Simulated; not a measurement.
```yaml
crystal:
  lattice:
    - [2.08134, 3.69123, 0.00000]
    - [0.00000, 0.00000, -7.07917]
    - [-4.31206, 0.08624, 0.00000]
  atoms:
    - { symbol: In, position: [0.66622, 0.99969, 0.33569] }
    - { symbol: In, position: [0.33378, 0.49969, 0.66431] }
    - { symbol: As, position: [0.66752, 0.62531, 0.32274] }
    - { symbol: As, position: [0.33248, 0.12531, 0.67726] }
```

Space group P2₁; started from the wurtzite prototype, which need not be the ambient phase; changed on purpose from its base cell (shear xy strain -4.0%).

Method: DFT, PBE, plane waves, PAW.

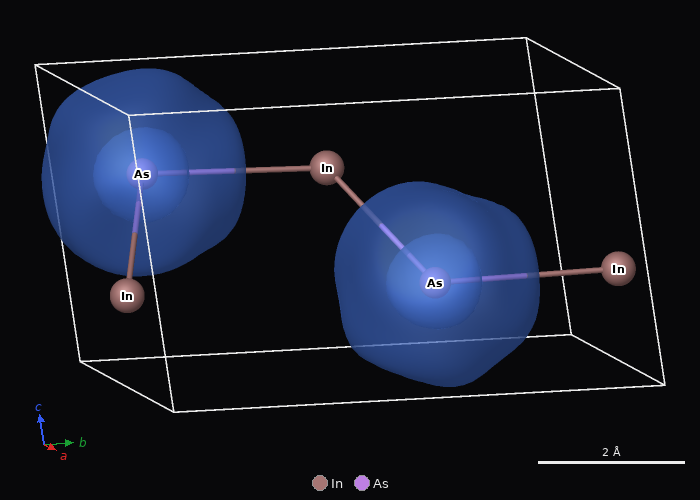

InAs. Isosurface of the ELF at 0.55 (blue), seen slightly off an axis. Core shells and regions of very low density are left out. Sticks mark near contacts.

In a PAW calculation such maps are meaningful between the atoms, not at the nuclei.

### What do the ELF domains correspond to?

At this value the surface marks out two regions on As in which the atom's valence shell and bonds are merged, counted in one cell of 4 atoms. Regions shared between cells count once.

Values along the shortest contacts:
In–As (2.63 Å): the ELF peaks at about 0.75 between the atoms.

Timing: the PBE single point behind this (4 atoms in its input) needed 97 s of wall time on 2 threads of Arm Neoverse N1, with a peak memory of 0.79 GiB. Launch command: `dft run input.yaml --threads 2 --pin off --max-ram 2211MiB --backend cpu --events-out ev --progress --plain --runs-dir out`. The host was shared, so the time is rough. The program was a development build.
